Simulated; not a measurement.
Geometry relaxation, with input and output: Co (part 1 of 2)

- system: Co (3 atoms in the cell)
- method: DFT, PBE, PAW with the program's default frozen-core files, scalar-relativistic, spin-polarised

The structure was built on a prototype by a generator; it need not be a known phase. Its volume is 0.70 times that of the source entry. It belongs to a series of runs on one base structure; here: omega relaxed under pressure, PAW files. Figures and captions count atoms from 1; the log counts them from 0 in places.

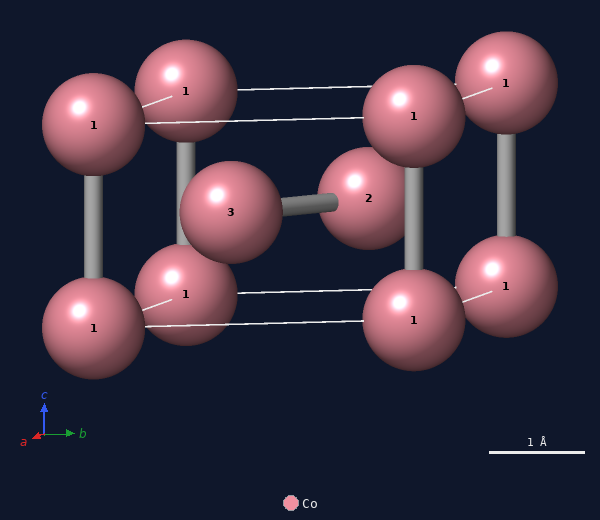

Figure 1. The starting structure (ball-and-stick view of the cell of the calculation, seen slightly off an axis; atoms are numbered from 1 in the order of the input).

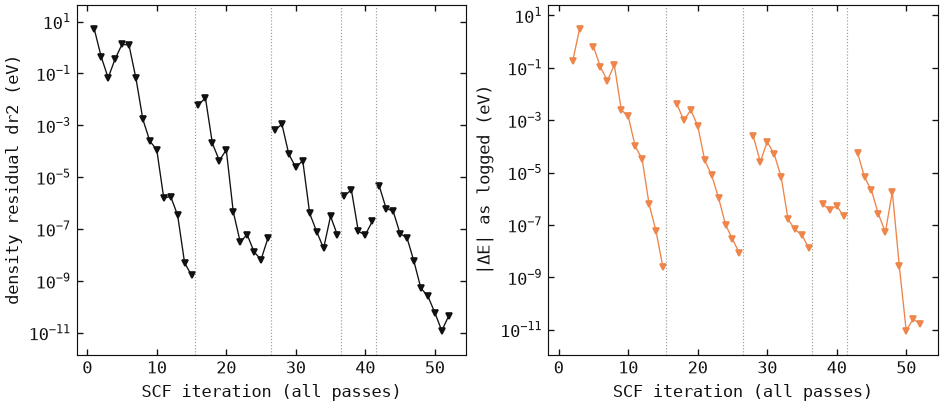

Figure 2. Convergence of the self-consistent field: density residual dr2 and size of the energy change against the SCF iteration. The dotted lines part the SCF passes of the relaxation: geometry steps, rejected trials and re-solves on a re-selected basis. The 5 passes take 5 to 15 iterations each, 52 in all.

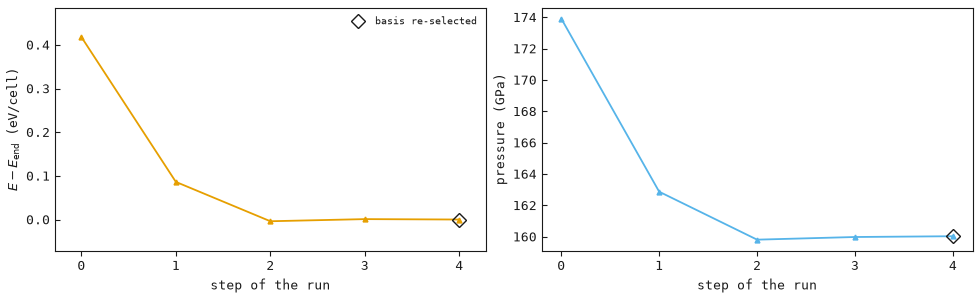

Figure 3. Progress of the relaxation, step by step (the first geometry is step 0 here and step 1 in the log).

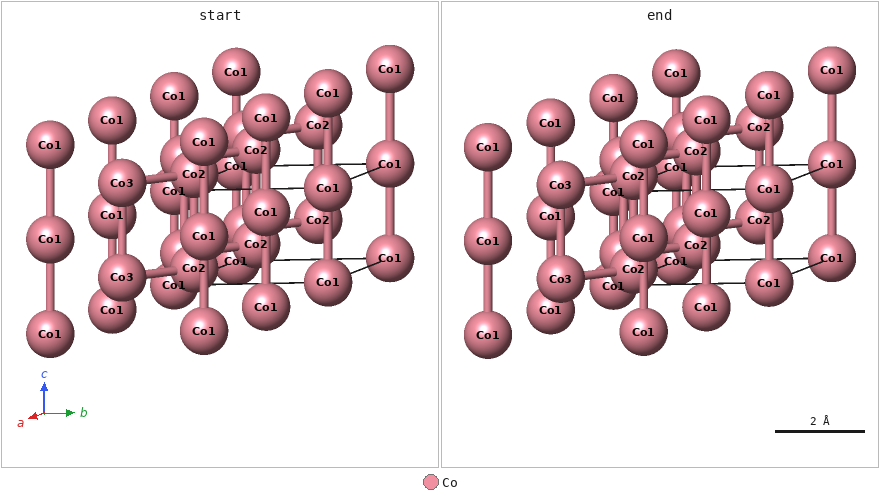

Figure 4. Before (left) and after (right) the relaxation, at one scale (ball-and-stick view of the cell of the calculation, repeated 3 × 1 × 2, seen slightly off an axis). Over 3 geometry steps the energy falls by 0.417 eV per cell of the calculation. All forces vanish by symmetry, so only the cell relaxes. The pressure goes from 173.91 to 160.03 GPa. The atoms keep their places relative to the cell (all moves are under 0.005 Å). Cell: a = b 3.498 → 3.541 Å (+1.2 %), c 2.169 → 2.151 Å (−0.8 %). Volume +1.7 %. Among the contacts that change: Co2–Co3 2.019 → 2.044 Å, Co1–Co1 2.169 → 2.151 Å. The space group stays P6/mmm (No. 191). A last SCF at the same geometry on a re-selected plane-wave basis shifts the energy by −0.9 meV per cell of the calculation. (Atoms are counted from 1 in the order of the input.)

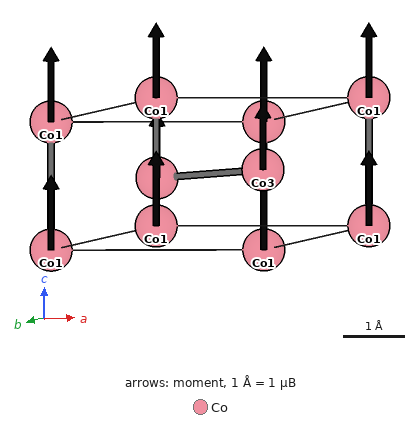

Figure 5. Magnetic moments of the sites as black arrows (ball-and-stick view of the cell of the calculation, seen at an oblique angle; atoms are numbered from 1 in the order of the input); small moments hardly show. The run is collinear, so the axis drawn is arbitrary. Site moments: Co1 (1.27 μB); Co2, Co3 (1.12 μB). They are counted near the atoms and needn't add up to the moment of the cell.

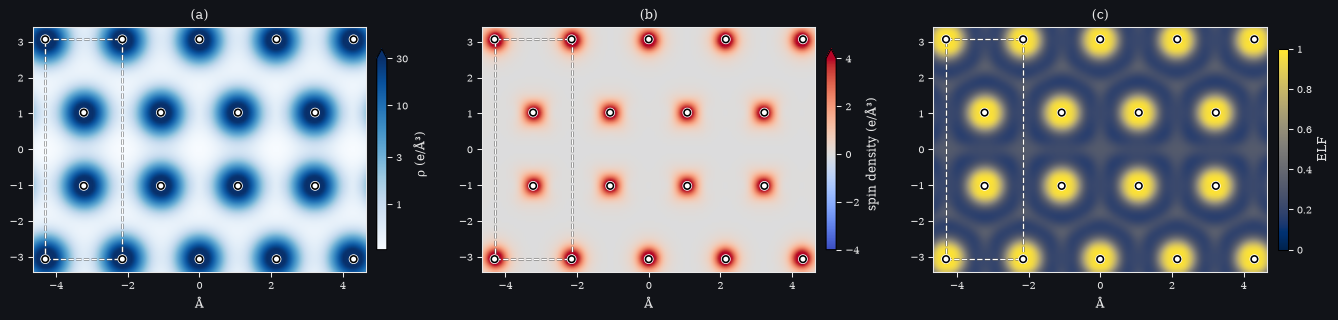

Figure 6. (a) valence pseudo-density; (b) magnetisation density (up minus down); (c) ELF on the (110) plane of the conventional cell. Circles mark the nuclei in the plane (Co). Atoms in the plane: Co. Co–Co (2.04 Å): the density is about 0.77 e/Å³ at the midpoint; the ELF is about 0.25 at the midpoint; no shared electron pair. Co–Co (2.15 Å): ρ at the midpoint is about 0.63 e/Å³; the ELF is about 0.20 at the midpoint; no localised pair between them. Away from the nuclei the density in this plane falls to 0.35 e/Å³ at its lowest. The strong features right at Co lie inside the PAW spheres (semicore, d or f shells) and say nothing about bonding. The cell of the calculation (3 atoms) carries 3.5 μB net. The plotted fields are those of the smooth pseudo-waves, so they aren't physical inside the PAW spheres.

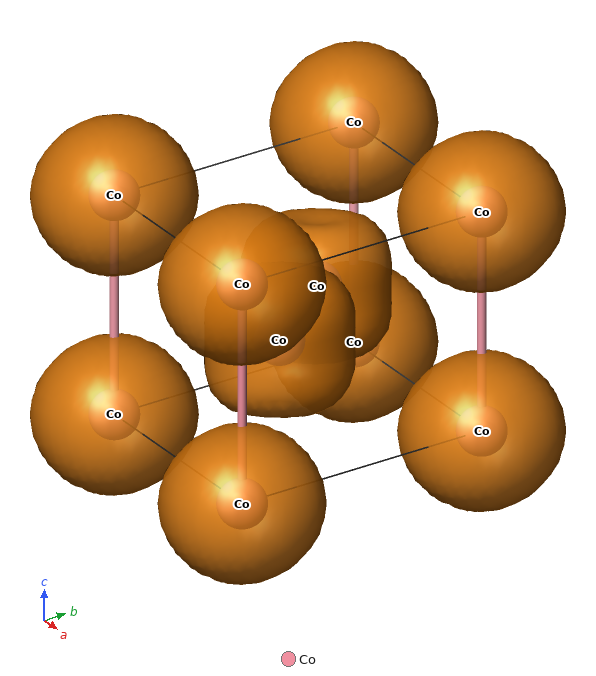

Figure 7. Isosurfaces of the spin density (up minus down) at +0.1 (orange) and −0.1 e/Å³ (purple), seen slightly off an axis. Sticks mark near contacts. The outline is the cell set on symmetry axes. The cell of the calculation (3 atoms) carries 3.5 μB net. Only one sign reaches the isovalue.

These pictures come from the run below.

### The input
```yaml
crystal:
  lattice:
    - [3.4978358571, 0.0, 0.0]
    - [-1.7489179286, 3.0292147105, 0.0]
    - [0.0, 0.0, 2.1686582314]
  atoms:
    - { symbol: Co, position: [0.0, 0.0, 0.0], spin: 1.7 }
    - { symbol: Co, position: [0.3333333333, 0.6666666667, 0.5], spin: 1.7 }
    - { symbol: Co, position: [0.6666666667, 0.3333333333, 0.5], spin: 1.7 }
magnetization:
  spin_polarized: true
kpoints:
  mp_grid: { grid: [10, 10, 14] }
scf:
  occupations: { method: fermi_dirac, width: 0.1 }
hamiltonian:
  xc: pbe
  pseudopotentials: { kind: paw }
output:
  forces: true
  stress: true
  eigenvalues: true
  write_density: true
  write_potential: true
  elf: true
  volumetric_format: npy
relax:
  f_tol: 0.005
  max_steps: 40
  cell: { p_target: 160.0, stress_tol: 0.08 }
```

Command:
```bash
dft run input.yaml --threads 2 --pin off --max-ram 7168MiB --backend cpu --events-out ev --progress --plain --runs-dir out
```

### What the program printed
```
Engine: dft, aarch64-unknown-linux-gnu
Pseudopotentials: kind: paw
Pseudopotential: Co, paw, valence charge 17, recommended cutoff 420 eV (normal), Co.paw
Functional definition: PBE
  parameter kappa = 0.804
  parameter beta = 0.06672455060314922
  exchange = pbe_x(kappa = kappa, mu = beta*pi^2/3)
  correlation = pbe_c(beta = beta)
Crystal: 3 atoms, lattice volume = 22.978 Å³
Basis set: ecut = 420 eV, 445 PW (Γ), exchange–correlation on 48×48×30 points (8 copies of the dense FFT grid, shifted against one another)
Bands: 34, of which v1, the nominal top of the filled ones, is band 26 counted from 1 (25 counted from 0)
Symmetry: 24 space group operations
Space group: P6/mmm (ITA 191), of the structure as read, at distance tolerance 2.8e-5 Å
Magnetic group: BNS 191.233 (UNI 1463), of the structure as read, at distance tolerance 2.8e-5 Å
k-points: 112 of 1400
Non-local potential: Co, projectors of the file, l = 0: 3, l = 1: 2, l = 2: 3, l = 3: 1
PAW form: soft (Blöchl's): semilocal exchange-correlation on the pseudo side does not see the compensation charge
PAW one-centre angular grid: Co, 590 points (default); XC on 64 Gauss nodes
Initial density: superposition of atomic densities (chi_scale 0.1, normalization cell)
Starting moments: Σ|m| = 5.1 μB on 3 of 3 sites
Initial wavefunctions: pseudopotential atomic-orbital guess
Functional: x = pbe(κ = 0.804, μ = 0.2195149727645171), c = pbe(β = 0.06672455060314922)
SCF iter   1: F=—  HF=-15368.362391 eV  |F-HF|=—  |Δ(HF+E_count)|=         —  Δρ=1.10e-1 (↑9.56e-2 ↓1.10e-1)  dr2=5.20e0  dr2_m=1.24e-1  M=4.287 μB ∫|m|=4.359 μB  β_m=0.30  ethr=3.10e-3  ⟨swp⟩=5.4  Hψ=26107  notcnv=0
Mixer restart at iter 1: flushing history
preconditioner: auto → none  [metal: Δε(μ)=0.013 eV  Ē_g=11.614 eV  σ=0.100 eV  W_gap=0.03  n_scr=8 (ndim 8)  ℏωp=40.3 eV  f_vac=0.000  D(μ)=2.46/eV (n_scr^D=32)  sad-step TF]
SCF iter   2: F=—  HF=-15368.188723 eV  |F-HF|=—  |Δ(HF+E_count)|=   1.74e-1  Δρ=3.89e-2 (↑2.50e-2 ↓3.89e-2)  dr2=4.42e-1  dr2_m=7.14e-2  M=4.280 μB ∫|m|=4.379 μB  β_m=0.35  ethr=3.10e-3  ⟨swp⟩=2.9  Hψ=14785  notcnv=0  defer=223
SCF iter   3: F=—  HF=-15371.240136 eV  |F-HF|=—  |Δ(HF+E_count)|=    3.05e0  Δρ=2.05e-2 (↑2.05e-2 ↓1.91e-2)  dr2=6.74e-2  dr2_m=2.65e-2  M=4.178 μB ∫|m|=4.313 μB  β_m=0.55  ethr=8.66e-4  ⟨swp⟩=2.1  Hψ=10573  notcnv=0  defer=223
SCF iter   4: F=—  HF=-15373.589373 eV  |F-HF|=—  |Δ(HF+E_count)|=         —  Δρ=5.50e-2 (↑3.02e-2 ↓5.50e-2)  dr2=3.58e-1  dr2_m=2.70e-1  M=3.590 μB ∫|m|=3.749 μB  β_m=0.55  ethr=1.32e-4  ⟨swp⟩=2.5  Hψ=15516  notcnv=0  defer=231
Mixer restart at iter 4: flushing history
SCF iter   5: F=—  HF=-15374.229915 eV  |F-HF|=—  |Δ(HF+E_count)|=   6.41e-1  Δρ=6.04e-2 (↑5.69e-2 ↓6.04e-2)  dr2=1.32e0  dr2_m=2.97e-1  M=3.279 μB ∫|m|=3.446 μB  β_m=0.39  ethr=1.32e-4  ⟨swp⟩=3.0  Hψ=17571  notcnv=0  defer=254  recentre
SCF iter   6: F=—  HF=-15374.121495 eV  |F-HF|=—  |Δ(HF+E_count)|=   1.08e-1  Δρ=5.56e-2 (↑4.37e-2 ↓5.56e-2)  dr2=1.24e0  dr2_m=1.18e-1  M=3.461 μB ∫|m|=3.622 μB  β_m=0.14  ethr=1.32e-4  ⟨swp⟩=3.2  Hψ=18667  notcnv=0  defer=260
SCF iter   7: F=—  HF=-15374.153335 eV  |F-HF|=—  |Δ(HF+E_count)|=   3.18e-2  Δρ=2.44e-2 (↑1.34e-2 ↓2.44e-2)  dr2=6.50e-2  dr2_m=5.55e-2  M=3.421 μB ∫|m|=3.586 μB  β_m=0.26  ethr=1.32e-4  ⟨swp⟩=2.3  Hψ=16366  notcnv=0  defer=257
SCF iter   8: F=—  HF=-15374.281931 eV  |F-HF|=—  |Δ(HF+E_count)|=   1.29e-1  Δρ=2.98e-3 (↑2.81e-3 ↓2.98e-3)  dr2=1.68e-3  dr2_m=1.17e-3  M=3.270 μB ∫|m|=3.440 μB  β_m=0.49  ethr=1.27e-4  ⟨swp⟩=2.0  Hψ=14562  notcnv=0  defer=257
SCF iter   9: F=—  HF=-15374.279438 eV  |F-HF|=—  |Δ(HF+E_count)|=   2.49e-3  Δρ=1.32e-3 (↑1.32e-3 ↓1.23e-3)  dr2=2.47e-4  dr2_m=1.73e-4  M=3.237 μB ∫|m|=3.405 μB  β_m=0.66  ethr=3.29e-6  ⟨swp⟩=2.4  Hψ=12989  notcnv=0  defer=257
SCF iter  10: F=—  HF=-15374.280841 eV  |F-HF|=—  |Δ(HF+E_count)|=   1.40e-3  Δρ=7.81e-4 (↑7.81e-4 ↓6.44e-4)  dr2=1.13e-4  dr2_m=6.16e-5  M=3.240 μB ∫|m|=3.406 μB  β_m=0.83  ethr=4.84e-7  ⟨swp⟩=2.0  Hψ=13395  notcnv=0  defer=257
SCF iter  11: F=—  HF=-15374.280942 eV  |F-HF|=—  |Δ(HF+E_count)|=   1.02e-4  Δρ=2.36e-4 (↑2.36e-4 ↓1.38e-4)  dr2=1.58e-6  dr2_m=7.20e-6  M=3.240 μB ∫|m|=3.405 μB  β_m=0.80  ethr=2.22e-7  ⟨swp⟩=2.0  Hψ=10126  notcnv=0  defer=257
SCF iter  12: F=—  HF=-15374.280909 eV  |F-HF|=—  |Δ(HF+E_count)|=   3.30e-5  Δρ=1.50e-4 (↑1.50e-4 ↓3.91e-5)  dr2=1.78e-6  dr2_m=1.76e-6  M=3.239 μB ∫|m|=3.404 μB  β_m=0.90  ethr=3.11e-9  ⟨swp⟩=2.4  Hψ=11956  notcnv=0  defer=257
SCF iter  13: F=—  HF=-15374.280910 eV  |F-HF|=—  |Δ(HF+E_count)|=   6.22e-7  Δρ=3.86e-5 (↑3.86e-5 ↓2.08e-5)  dr2=3.40e-7  dr2_m=6.46e-8  M=3.239 μB ∫|m|=3.404 μB  β_m=0.75  ethr=3.11e-9  ⟨swp⟩=2.0  Hψ=13068  notcnv=0  defer=257
SCF iter  14: F=—  HF=-15374.280910 eV  |F-HF|=—  |Δ(HF+E_count)|=   5.77e-8  Δρ=3.85e-6 (↑3.80e-6 ↓3.85e-6)  dr2=5.00e-9  dr2_m=1.23e-9  M=3.239 μB ∫|m|=3.404 μB  β_m=0.87  ethr=6.68e-10  ⟨swp⟩=2.0  Hψ=9961  notcnv=0  defer=257
SCF iter  15: F=-15374.280910 eV  HF=-15374.280910 eV  |F-HF|=1.30e-9  |Δ(HF+E_count)|=   2.38e-9  Δρ=2.05e-6 (↑8.42e-7 ↓2.05e-6)  dr2=1.63e-9  dr2_m=9.94e-11  M=3.239 μB ∫|m|=3.404 μB  ethr=9.80e-12  ⟨swp⟩=9.3  Hψ=48039  notcnv=0
SCF 1 converged in 15 iterations: F = -15374.280910 eV  dr2 = 1.63e-9
  greatest PAW one-centre occupation: 1.001 electrons in one spin orbital (limit 2), on the Co atom at site 2 (counted from 0), in its partial waves of l = 1
relax step   1: F+E_penalty+E_count = -15374.28091004 eV  Δ(F+E_penalty+E_count) = +0.000e0 eV  max|allowed force component| = 2.621e-17 eV/Å  Δτ_max = 0.0000 Å  P = +173.914 GPa  Ω = 22.978 Å³  (15 SCF iters, dr2 threshold 1.00e-7 eV, accepted)
Crystal: 3 atoms, lattice volume = 23.279 Å³
Initial density: handed on by an earlier stage of this run
Starting moments: Σ|m| = 5.1 μB on 3 of 3 sites; this step starts from the density that it was given
Initial wavefunctions: those handed on with the density
iter 1 solved again at ethr=1.19e-5 eV; its pass at ethr=3.10e-3 eV (dr2=6.06e-3 eV) is discarded
SCF iter   1: F=—  HF=-15374.606534 eV  |F-HF|=—  |Δ(HF+E_count)|=         —  Δρ=1.14e-2 (↑1.14e-2 ↓5.70e-3)  dr2=6.17e-3  dr2_m=1.49e-2  M=3.357 μB ∫|m|=3.529 μB  β_m=0.65  ethr=1.19e-5  ⟨swp⟩=1.0  Hψ=33596  notcnv=0
preconditioner: auto → none  [metal: Δε(μ)=0.002 eV  Ē_g=11.958 eV  σ=0.100 eV  W_gap=0.00  n_scr=0 (ndim 8)  ℏωp=40.0 eV  f_vac=0.000  D(μ)=3.70/eV (n_scr^D=56)]
SCF iter   2: F=—  HF=-15374.610631 eV  |F-HF|=—  |Δ(HF+E_count)|=   4.10e-3  Δρ=6.31e-3 (↑4.11e-3 ↓6.31e-3)  dr2=1.13e-2  dr2_m=4.28e-4  M=3.334 μB ∫|m|=3.505 μB  β_m=0.42  ethr=1.19e-5  ⟨swp⟩=2.0  Hψ=15155  notcnv=0
SCF iter   3: F=—  HF=-15374.609651 eV  |F-HF|=—  |Δ(HF+E_count)|=   9.81e-4  Δρ=4.73e-3 (↑4.73e-3 ↓3.57e-3)  dr2=2.01e-4  dr2_m=3.65e-3  M=3.373 μB ∫|m|=3.545 μB  β_m=0.57  ethr=1.19e-5  ⟨swp⟩=2.0  Hψ=14712  notcnv=0
SCF iter   4: F=—  HF=-15374.612071 eV  |F-HF|=—  |Δ(HF+E_count)|=   2.42e-3  Δρ=1.58e-3 (↑1.35e-3 ↓1.58e-3)  dr2=4.36e-5  dr2_m=4.36e-4  M=3.387 μB ∫|m|=3.560 μB  β_m=0.61  ethr=3.95e-7  ⟨swp⟩=2.5  Hψ=12253  notcnv=0
SCF iter   5: F=—  HF=-15374.612685 eV  |F-HF|=—  |Δ(HF+E_count)|=   6.15e-4  Δρ=7.27e-4 (↑7.27e-4 ↓4.60e-4)  dr2=1.13e-4  dr2_m=3.52e-5  M=3.396 μB ∫|m|=3.570 μB  β_m=0.45  ethr=8.55e-8  ⟨swp⟩=2.2  Hψ=13802  notcnv=0
SCF iter   6: F=—  HF=-15374.612715 eV  |F-HF|=—  |Δ(HF+E_count)|=   2.98e-5  Δρ=1.26e-4 (↑1.26e-4 ↓1.01e-4)  dr2=4.72e-7  dr2_m=2.32e-6  M=3.400 μB ∫|m|=3.575 μB  β_m=0.62  ethr=8.55e-8  ⟨swp⟩=2.0  Hψ=13048  notcnv=0
SCF iter   7: F=—  HF=-15374.612723 eV  |F-HF|=—  |Δ(HF+E_count)|=   7.91e-6  Δρ=4.01e-5 (↑4.01e-5 ↓3.34e-5)  dr2=3.16e-8  dr2_m=2.61e-7  M=3.401 μB ∫|m|=3.576 μB  β_m=0.80  ethr=9.26e-10  ⟨swp⟩=2.1  Hψ=12414  notcnv=0
SCF iter   8: F=—  HF=-15374.612724 eV  |F-HF|=—  |Δ(HF+E_count)|=   1.08e-6  Δρ=2.15e-5 (↑7.18e-6 ↓2.15e-5)  dr2=6.08e-8  dr2_m=3.92e-8  M=3.402 μB ∫|m|=3.576 μB  β_m=0.90  ethr=6.20e-11  ⟨swp⟩=2.3  Hψ=13891  notcnv=0
SCF iter   9: F=—  HF=-15374.612724 eV  |F-HF|=—  |Δ(HF+E_count)|=   1.01e-7  Δρ=1.13e-5 (↑3.78e-6 ↓1.13e-5)  dr2=1.31e-8  dr2_m=1.18e-8  M=3.402 μB ∫|m|=3.576 μB  β_m=0.95  ethr=6.20e-11  ⟨swp⟩=2.2  Hψ=12572  notcnv=0
SCF iter  10: F=—  HF=-15374.612724 eV  |F-HF|=—  |Δ(HF+E_count)|=   2.87e-8  Δρ=4.80e-6 (↑2.44e-6 ↓4.80e-6)  dr2=6.61e-9  dr2_m=1.03e-9  M=3.402 μB ∫|m|=3.576 μB  β_m=0.90  ethr=2.57e-11  ⟨swp⟩=2.5  Hψ=13799  notcnv=0
SCF iter  11: F=-15374.612724 eV  HF=-15374.612724 eV  |F-HF|=4.08e-8  |Δ(HF+E_count)|=   8.20e-9  Δρ=1.04e-5 (↑5.12e-6 ↓1.04e-5)  dr2=4.53e-8  dr2_m=1.73e-9  M=3.402 μB ∫|m|=3.576 μB  ethr=1.30e-11  ⟨swp⟩=5.0  Hψ=40525  notcnv=0
SCF 2 converged in 11 iterations: F = -15374.612724 eV  dr2 = 4.53e-8
relax step   2: F+E_penalty+E_count = -15374.61272437 eV  Δ(F+E_penalty+E_count) = -3.318e-1 eV  max|allowed force component| = 1.850e-17 eV/Å  Δτ_max = 0.0000 Å  P = +162.868 GPa  Ω = 23.279 Å³  energy of the carried Pulay correction = -6.450e-4 eV  (11 SCF iters, dr2 threshold 3.00e-7 eV, accepted)
Crystal: 3 atoms, lattice volume = 23.365 Å³
iter 1 solved again at ethr=1.26e-6 eV; its pass at ethr=3.10e-3 eV (dr2=6.42e-4 eV) is discarded
```

The run behind this (3 atoms in its input) took 43 s on 2 threads of Arm Neoverse V1, with a peak memory of 0.43 GiB. The host was shared, and the program was a development build.
